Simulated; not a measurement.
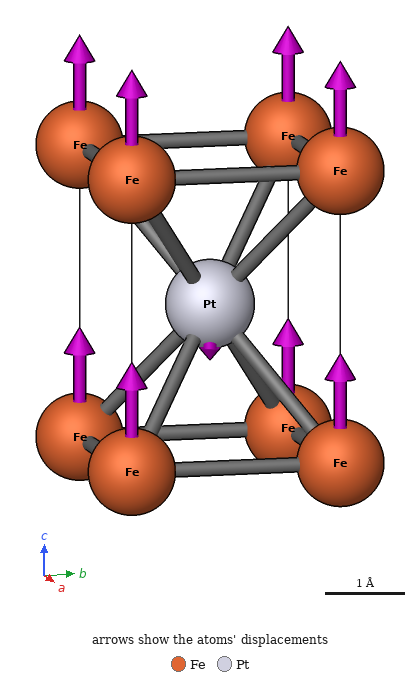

One vibrational mode of solid FePt (a generated structure) at the zone centre. The purple arrows give the relative displacements of the atoms. A ball-and-stick model of the cell of the calculation, seen slightly off an axis.

Level of theory: DFT PBE, scalar-relativistic, plane waves, PAW.

Input
```yaml
crystal:
  lattice:
    - [2.730541713, 0.0, 0.0]
    - [0.0, 2.730541713, 0.0]
    - [0.0, 0.0, 3.7637626158]
  atoms:
    - { symbol: Fe, position: [0.0, 0.0, 0.0], spin: 3.29 }
    - { symbol: Pt, position: [0.5, 0.5, 0.5], spin: 0.42 }
basis:
  ecutwfc: 420
kpoints:
  mp_grid: { grid: [20, 20, 14] }
hamiltonian:
  xc: pbe
scf:
  occupations: { method: gaussian, width: 0.2 }
output:
  eigenvalues: true
  populations: true
magnetization:
  spin_polarized: true
phonons:
  method: dfpt
  eigenvectors: true
```

Command:
```bash
dft run input.yaml --threads 1 --pin off --max-ram 2560MiB --backend cpu --events-out ev --progress --plain --runs-dir out
```

The frequencies depend somewhat on the k-mesh and the smearing.

> Give the symmetry, activity and frequency of this mode.

This is the A₂u mode at 6.77 THz, the highest optical level, infrared-active by symmetry. The Fe sublattice moves against the Pt sublattice, along c; the kinetic energy is shared as Fe 78 %, Pt 22 %. In this calculation the crystal has no gap, so free carriers would screen its infrared response.

Time and hardware: the PBE phonon run behind this took 10 min on one thread of Intel Xeon Platinum 8488C (Sapphire Rapids), with a peak memory of 2 GiB. The host was shared, so the time is rough. The program was a development build.
